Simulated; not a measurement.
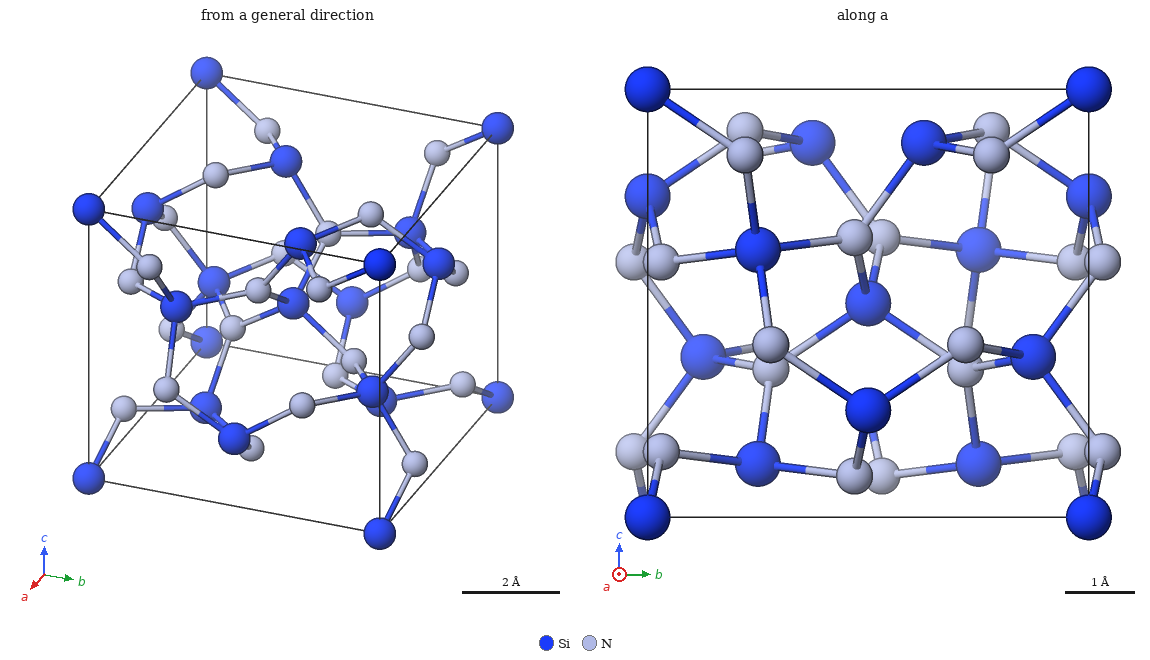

An orthographic ball-and-stick view of the structure, from a general direction and along the a axis. The edges of the conventional unit cell are marked.

Unit-cell dimensions: a = 6.47 Å, b = 6.47 Å, c = 6.28 Å, α = 90.00°, β = 90.00°, γ = 90.00°.

Pairs joined by sticks: N–Si up to 2.11 Å (cut-off distances).

**Find the formula by counting the atoms in the cell.**

Si₃N₄. The cell holds 12 Si, 16 N, counting shared atoms by their share.

**What kind of lattice is this?**

Body-centred tetragonal.

**What are the neighbours of Si?**

Each Si has four N in a tetrahedral arrangement at about 1.7 Å.

**Describe the environment of the N atoms.**

Each N has three Si in a trigonal planar arrangement at about 1.7 Å.

**What is the dimensionality of the bonded network?**

The bonds build a three-dimensional framework.

The initial geometry was a structure as deposited in the Crystallography Open Database. The cell was then strained or its atoms displaced on purpose. The atoms were relaxed in a fixed cell with DFT, PBE, plane-wave PAW, scalar-relativistic, frozen cores.

At this level of theory the cell isn't at rest (compressed, at 10 GPa), so its distances can differ from those at equilibrium, the more so the softer the solid.

Timing: the run behind this (14 atoms in its input) needed 9.9 s of wall time on 4 threads of Intel Xeon Platinum 8488C (Sapphire Rapids), with a peak memory of 0.62 GiB. Launch command: `dft run input.yaml --threads 4 --pin off --max-ram 8192MiB --backend cpu --events-out ev --progress --plain --runs-dir out`. The host was shared, and the program was a development build.
